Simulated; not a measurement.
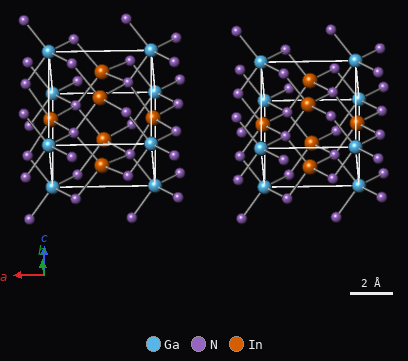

Two geometries of crystalline In$_{3}$GaN$_{4}$ (a generated structure, set up in P-43m), drawn at one scale. One is the start of a relaxation, the other its converged end. A ball-and-stick model of the cell of the calculation, seen from a free direction.

Level of theory: DFT, PBE, plane waves, PAW. Settings: plane-wave cutoff 420 eV; k-point mesh 6 × 6 × 6; occupations fermi dirac; smearing width 0.02 eV; no spin polarisation; cell and atoms relaxed; force threshold 0.005 eV/Å.

Which of the two is the end point?

Answer. The left one is the relaxed one. The largest moves relative to the cell, 0.13 Å, are those of N atoms. In and Ga stay in place. Cell: a = b = c 4.543 → 4.922 Å (+8.3 %). Volume +27.1 %. Among the contacts that change: In–N 1.967 → 2.178 Å, Ga–N 1.967 → 2.000 Å. Among the angles between lasting bonds that change: N–In–N 109.5° → 116.0°, In–N–In 109.5° → 106.0°, Ga–N–In 109.5° → 112.7°. The space group stays P-43m (No. 215). Over 7 accepted moves (9 points after the start) the energy falls by 4.480 eV per cell of the calculation. The largest force component goes from 2 to 0.0043 eV/Å. The pressure goes from 59.09 to −0.01 GPa. At 2 points the geometry stayed and the basis and grid were re-selected for the new cell (energy shift of 0.171 eV per cell of the calculation at most each time). Cost: 33 s on 2 threads of AMD EPYC 7R13 Processor (Zen 3), on a shared host, peak memory 0.64 GiB.
